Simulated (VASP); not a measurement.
# Gap of BN, level by level

Aim: the band gap of BN at many levels of theory on one cell, with the cost of each. The levels: LDA, PBEsol, PBE, r2SCAN, TB-mBJ, SCAN, HSE06, B3LYP, r2SCAN-EpsX, r2SCANh and PBE0. LASPH is on for some levels and off for others; the table marks which. The start is a cell from a database of measured crystal structures.

Calculated with VASP 6.6.1; LDA; plane waves and PAW (B, N), in the first sound run; inputs show where later runs differ.

### Step 1. The structure

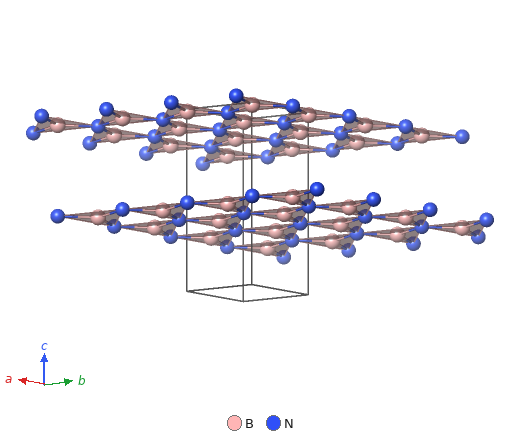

The cell as given, from a free direction (boron pink, nitrogen blue). 4×4×1 cells are drawn. Some periodic images of atoms are drawn too.

### Step 2. Bands with LDA

The mesh alone shows little of the dispersion and can miss band extrema, so KPOINTS_OPT adds a path through the symmetry points after the self-consistent cycle. LDA, the lowest rung, knows the local density alone.

File INCAR:

```
SYSTEM = BN
PREC = Accurate
ENCUT = 520
EDIFF = 1E-06
NELM = 100
ISMEAR = 0
SIGMA = 0.02
LREAL = .FALSE.
ALGO = Normal
GGA = CA
NBANDS = 22
LORBIT = 11
LWAVE = .FALSE.
LCHARG = .FALSE.
KPAR = 8
```

File POSCAR:

```
BN
1.0
    2.5039900000      0.0000000000      0.0000000000
   -1.2519950000      2.1685189508      0.0000000000
    0.0000000000      0.0000000000      6.6612000000
B N
2 2
Direct
    0.3333333333      0.6666666667      0.2500000000
    0.6666666667      0.3333333333      0.7500000000
    0.3333333333      0.6666666667      0.7500000000
    0.6666666667      0.3333333333      0.2500000000
```

File KPOINTS:

```
Automatic mesh
0
Gamma
6 6 2
0 0 0
```

File KPOINTS_OPT:

```
Line mode
16
Line-mode
Reciprocal
  0.00000000   0.00000000   0.00000000 GAMMA
  0.50000000   0.00000000   0.00000000 M

  0.50000000   0.00000000   0.00000000 M
  0.33333333   0.33333333   0.00000000 K

  0.33333333   0.33333333   0.00000000 K
  0.00000000   0.00000000   0.00000000 GAMMA

  0.00000000   0.00000000   0.00000000 GAMMA
  0.00000000   0.00000000   0.50000000 A

  0.00000000   0.00000000   0.50000000 A
  0.50000000   0.00000000   0.50000000 L

  0.50000000   0.00000000   0.50000000 L
  0.33333333   0.33333333   0.50000000 H

  0.33333333   0.33333333   0.50000000 H
  0.00000000   0.00000000   0.50000000 A

  0.50000000   0.00000000   0.50000000 L
  0.50000000   0.00000000   0.00000000 M

  0.33333333   0.33333333   0.00000000 K
  0.33333333   0.33333333   0.50000000 H
```

The projector-augmented-wave data sets are B and N (PBE family, release 64).

The run is started by

```
> mpirun -np 8 vasp_std
```

Numbers of over 12 decimals in the logs are rounded to 6 here.

Log:

```text
[banner, memory and clock lines left out]
running    8 mpi-ranks, on    1 nodes
 distrk:  each k-point on    1 cores,    8 groups
 distr:  one band on    1 cores,    1 groups

 POSCAR found type information on POSCAR B N
 POSCAR found :  2 types and       4 ions
|                                                                             |
|           W    W    AA    RRRRR   N    N  II  N    N   GGGG   !!!           |
|           W    W   A  A   R    R  NN   N  II  NN   N  G    G  !!!           |
|           W    W  A    A  R    R  N N  N  II  N N  N  G       !!!           |
|           W WW W  AAAAAA  RRRRR   N  N N  II  N  N N  G  GGG   !            |
|           WW  WW  A    A  R   R   N   NN  II  N   NN  G    G                |
|           W    W  A    A  R    R  N    N  II  N    N   GGGG   !!!           |
|                                                                             |
|     For optimal performance we recommend to set                             |
|       NCORE = 2 up to number-of-cores-per-socket                            |
|     NCORE specifies how many cores store one orbital (NPAR=cpu/NCORE).      |
|     This setting can greatly improve the performance of VASP for DFT.       |
|     The default, NCORE=1 might be grossly inefficient on modern             |
|     multi-core architectures or massively parallel machines. Do your        |
|     Unfortunately you need to use the default for GW and RPA                |
|     calculations (for HF NCORE is supported but not extensively tested      |
|     yet).                                                                   |
|                                                                             |

|                                                                             |
|               ----> ADVICE to this user running VASP <----                  |
|                                                                             |
|     You enforced a specific xc type in the INCAR file but a different       |
|     [... a line on the potential file left out ...]
|     I HOPE YOU KNOW WHAT YOU ARE DOING!                                     |
|                                                                             |

 LDA part: xc-table for (Slater(with rela. corr.)+CA(PZ))
 , standard interpolation
 POSCAR, INCAR and KPOINTS ok, starting setup
 FFT: planning ... GRIDC
 FFT: planning ... GRID_SOFT
 FFT: planning ... GRID
 WAVECAR not read
 entering main loop
       N       E                     dE             d eps       ncg     rms          rms(c)
DAV:   1     0.393874698282E+02    0.39387E+02   -0.75790E+03   616   0.674E+02
DAV:   2    -0.394681528823E+02   -0.78856E+02   -0.73418E+02   796   0.183E+02
DAV:   3    -0.419984491062E+02   -0.25303E+01   -0.25118E+01   776   0.291E+01
DAV:   4    -0.420097589227E+02   -0.11310E-01   -0.11309E-01   706   0.216E+00
DAV:   5    -0.420098173309E+02   -0.58408E-04   -0.58408E-04   760   0.136E-01    0.111E+01
DAV:   6    -0.387780709426E+02    0.32317E+01   -0.25086E+00   698   0.125E+01    0.496E+00
DAV:   7    -0.384411308670E+02    0.33694E+00   -0.45599E-01   718   0.427E+00    0.310E+00
DAV:   8    -0.383372175408E+02    0.10391E+00   -0.16130E-01   708   0.231E+00    0.410E-01
DAV:   9    -0.383343305419E+02    0.28870E-02   -0.67967E-03   678   0.610E-01    0.209E-01
DAV:  10    -0.383342809450E+02    0.49597E-04   -0.70317E-04   704   0.164E-01    0.268E-02
DAV:  11    -0.383342728125E+02    0.81325E-05   -0.23045E-05   728   0.322E-02    0.148E-02
DAV:  12    -0.383342756921E+02   -0.28796E-05   -0.37495E-06   694   0.111E-02    0.175E-03
DAV:  13    -0.383342757164E+02   -0.24306E-07   -0.51092E-08   368   0.188E-03
   1 F= -.38334276E+02 E0= -.38334276E+02  d E =-.158759E-27
 Start KPOINTS_OPT (optional k-point list driver)
k-point batch [1-14\144]
       N       E                     dE             ncg
DAV:   1     0.898151295372E+02   -0.42621E+04      616
DAV:   2    -0.104186963027E+04   -0.11317E+04      806
DAV:   3    -0.108094268169E+04   -0.39073E+02      762
DAV:   4    -0.108106922406E+04   -0.12654E+00      676
DAV:   5    -0.108106962989E+04   -0.40583E-03      778
DAV:   6    -0.108106963227E+04   -0.23790E-05      678
DAV:   7    -0.108106963228E+04   -0.16786E-07      634
[...]
k-point batch [141-144\144]
       N       E                     dE             ncg
DAV:   1     0.859526003072E+04   -0.35416E+04      176
DAV:   2     0.833055714258E+04   -0.26470E+03      214
DAV:   3     0.832264781831E+04   -0.79093E+01      224
DAV:   4     0.832261866529E+04   -0.29153E-01      188
DAV:   5     0.832261854970E+04   -0.11559E-03      208
DAV:   6     0.832261854904E+04   -0.65818E-06      204
```

Wall time 11 s (8 MPI ranks of AMD EPYC 7R43, shared host); peak memory 0.93 GiB.

Lines that name or quote the potential files are left out of all logs, and their timing lines are given in words.

OUTCAR, selected parts (step 2):

```text
ion  position               nearest neighbor table
   1  0.333  0.667  0.250-   4 1.45   4 1.45   4 1.45
   2  0.667  0.333  0.750-   3 1.45   3 1.45   3 1.45
   3  0.333  0.667  0.750-   2 1.45   2 1.45   2 1.45
   4  0.667  0.333  0.250-   1 1.45   1 1.45   1 1.45

  LATTYP: Found a hexagonal cell.
 ALAT       =     2.5039900000
 C/A-ratio  =     2.6602342661

 Subroutine GETGRP returns: Found 24 space group operations
 (whereof 12 operations were pure point group operations)

The static configuration has the point symmetry D_3d.
 The point group associated with its full space group is D_6h.

 Found     14 irreducible k-points:

   k-points           NKPTS =     14   k-points in BZ     NKDIM =     14   number of bands    NBANDS=     22

   dimension x,y,z NGX =    20 NGY =   20 NGZ =   50
   dimension x,y,z NGXF=    40 NGYF=   40 NGZF=  100

   ENCUT  =  520.0 eV  38.22 Ry    6.18 a.u.   4.66  4.66 12.39*2*pi/ulx,y,z

   NELECT =      16.0000    total number of electrons

 k-points in reciprocal lattice and weights: Automatic mesh
   0.00000000  0.00000000  0.00000000       0.014
   0.16666667  0.00000000  0.00000000       0.083
   0.33333333  0.00000000  0.00000000       0.083
   0.50000000  0.00000000  0.00000000       0.042
   0.16666667  0.16666667  0.00000000       0.083
   0.33333333  0.16666667  0.00000000       0.167
   0.33333333  0.33333333  0.00000000       0.028
   0.00000000  0.00000000  0.50000000       0.014
   0.16666667  0.00000000  0.50000000       0.083
[...]
0.33333333  0.16666667  0.50000000       0.167
   0.33333333  0.33333333  0.50000000       0.028

 average (electrostatic) potential at core
       1 -29.0098       2 -29.0098       3 -64.8861       4 -64.8861

 E-fermi :   2.1224

 k-point     1 :       0.0000    0.0000    0.0000
  band No.  band energies     occupation
    ...
      4      -2.1600      2.00000
      5       0.6358      2.00000
      6       0.6358      2.00000
      7       0.6724      2.00000
      8       0.6724      2.00000
      9       6.8883      0.00000
     10      11.9593      0.00000
     11      13.4244      0.00000
     12      13.4244      0.00000
     13      13.5489      0.00000
    ...

 k-point     2 :       0.1667    0.0000    0.0000
  band No.  band energies     occupation
    ...
      4      -1.4962      2.00000
      5      -1.3062      2.00000
      6      -1.2670      2.00000
      7      -0.2622      2.00000
      8      -0.2132      2.00000
      9       7.7769      0.00000
     10      11.5357      0.00000
     11      12.9018      0.00000
     12      12.9766      0.00000
     13      13.3840      0.00000
    ...

 k-point     3 :       0.3333    0.0000    0.0000
  band No.  band energies     occupation
    ...
      4      -4.7874      2.00000
      5      -1.6277      2.00000
      6      -1.5666      2.00000
      7      -1.5115      2.00000
      8       0.2681      2.00000
      9       8.7071      0.00000
     10       9.5508      0.00000
     11       9.8729      0.00000
     12      12.2005      0.00000
     13      13.3232      0.00000
    ...

  Total       -1.1770950     -1.1770950     -0.1624448      0.0000000     -0.0000000      0.0000000
  in kB      -52.1403331    -52.1403331     -7.1956160      0.0000000     -0.0000000      0.0000000
  external PRESSURE =     -37.1587607 kB  Pullay stress =       0.0000000 kB

  energy-cutoff  :      520.00
  volume of cell :       36.17
      direct lattice vectors                 reciprocal lattice vectors
     2.503990000  0.000000000  0.000000000     0.399362617  0.230572115  0.000000000
    -1.251995000  2.168518951  0.000000000     0.000000000  0.461144229  0.000000000
     0.000000000  0.000000000  6.661200000     0.000000000  0.000000000  0.150123101

 POSITION                                       TOTAL-FORCE (eV/Angst)
 -----------------------------------------------------------------------------------
     -0.00000      1.44568      1.66530         0.000000     -0.000000      0.000000
      1.25200      0.72284      4.99590        -0.000000      0.000000      0.000000
     -0.00000      1.44568      4.99590         0.000000      0.000000      0.000000
      1.25200      0.72284      1.66530         0.000000     -0.000000      0.000000
 -----------------------------------------------------------------------------------
    total drift:                               -0.000000      0.000000      0.000000

  FREE ENERGIE OF THE ION-ELECTRON SYSTEM (eV)
  ---------------------------------------------------
  free  energy   TOTEN  =       -38.3342757164 eV

  energy  without entropy=      -38.3342757164  energy(sigma->0) =      -38.33427572

 total charge
# of ion       s       p       d       tot
------------------------------------------
    1        0.732   1.428   0.000   2.161
    2        0.732   1.428   0.000   2.161
    3        1.211   2.789   0.000   4.000
    4        1.211   2.789   0.000   4.000
--------------------------------------------------
tot          3.886   8.434   0.000  12.321

[... 3 further parts left out ...]
```

The PAW data sets were made with PBE, though LDA sets exist; this is a small mismatch. At this level the cell is under a tension of 3.7 GPa, so at these settings it is away from equilibrium.

Numbers from this step:

```yaml
scf_cycles: 13
electrons: 16
bands: 22
irreducible_k_points: 14
symmetry_operations: 24
free_energy_toten: -38.33 eV
fermi_energy: 2.122 eV
pressure: -3.716 GPa
metallic: no
least_gap_on_mesh_and_path: 4.046 eV
least_direct_gap_on_mesh_and_path: 4.505 eV
valence_top_at_k: 0.3111, 0.3111, 0
conduction_bottom_at_k: 0.5, 0, 0
least_direct_gap_at_k: 0.3333, 0.3333, 0.5
```

Electronic bands along the path, in eV, zero at the valence-band top; v1 is the highest filled band, c1 the lowest empty one:

| point | v4 | v3 | v2 | v1 | c1 | c2 | c3 | c4 |
| --- | --- | --- | --- | --- | --- | --- | --- | --- |
| Γ | -1.38 | -1.38 | -1.34 | -1.34 | 4.88 | 9.95 | 11.41 | 11.41 |
| M | -4.20 | -4.13 | -1.51 | -0.48 | 4.05 | 5.48 | 9.44 | 9.92 |
| K | -7.08 | -7.08 | -0.13 | -0.13 | 4.69 | 4.69 | 10.34 | 12.95 |
| Γ | -1.38 | -1.38 | -1.34 | -1.34 | 4.88 | 9.95 | 11.41 | 11.41 |
| A | -1.36 | -1.36 | -1.36 | -1.36 | 7.28 | 7.28 | 11.47 | 11.47 |
| L | -4.16 | -4.16 | -0.97 | -0.97 | 4.53 | 4.53 | 9.88 | 9.88 |
| H | -7.09 | -7.09 | -0.04 | -0.04 | 4.46 | 4.46 | 11.56 | 11.56 |
| A | -1.36 | -1.36 | -1.36 | -1.36 | 7.28 | 7.28 | 11.47 | 11.47 |
| jump to L | -4.16 | -4.16 | -0.97 | -0.97 | 4.53 | 4.53 | 9.88 | 9.88 |
| M | -4.20 | -4.13 | -1.51 | -0.48 | 4.05 | 5.48 | 9.44 | 9.92 |
| jump to K | -7.08 | -7.08 | -0.13 | -0.13 | 4.69 | 4.69 | 10.34 | 12.95 |
| H | -7.09 | -7.09 | -0.04 | -0.04 | 4.46 | 4.46 | 11.56 | 11.56 |

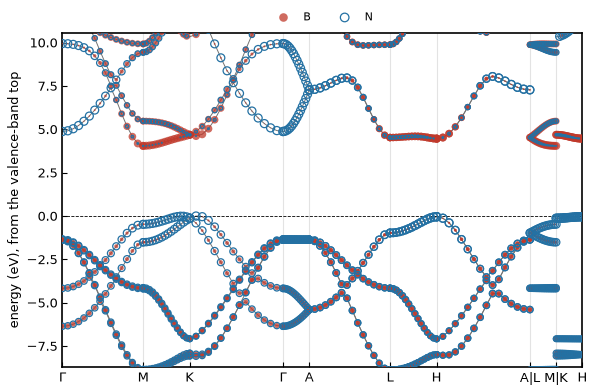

Electronic bands along the path; dots are coloured as in the legend, and their area grows with the weight.

The gap is 4.05 eV, indirect.

(Continued in part 2 of 5.)

[Lines on the potential files, build, host, timing and source positions are cut from VASP's logs without a mark.]

[Logs are printed without paths, hosts, clocks, repeated set-up lines and the standing remarks that a program may print on its own settings, such as how far it seeks lower states.]

[Hosts, paths, dates, database ids (printed as entryN), source tags and the programs' standing remarks are cut or masked in the printed files.]

[A measured line is paired with the nearest computed mode of its activity, which favours agreement.]

[In band tables of VASP the shares of atoms and orbitals are scaled to a sum of 1 inside the atoms' spheres.]
